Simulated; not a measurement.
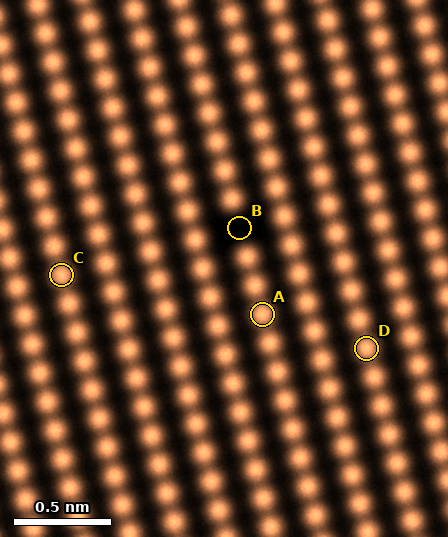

Z-contrast image of Ge (P6_3/mmc, No. 194) along [210]. Simulated incoherent Z contrast: every atom adds Z^1.7 spread by a probe of 1.02 Å full width; channelling and multiple scattering are left out. The probe carries 25 % of its weight in a tail 2.5 times as wide. Shot noise was added.

The sample is 1 repeat (5.3 Å) thick. One point defect was put into the perfect crystal, without relaxing the atoms around it. Brightness is counted from the darkest point of the image. Host structure: the end point of a relaxation with DFT, revPBE, plane waves (420 eV) with PAW, scalar-relativistic; the starting structure was generated, so it need not be a known form of this composition.

**Which ringed column holds the defect, and does it scatter more or less than its equals?**

B; it scatters less. The column holds 1 atom (Ge) through the sample, and one Ge atom is missing, so its peak vanishes.

Timing: the revPBE relaxation behind this (2 atoms in its input) took 6.7 s of wall time on 2 threads of Arm Neoverse V2. The host was shared with other jobs. The program was a development build.
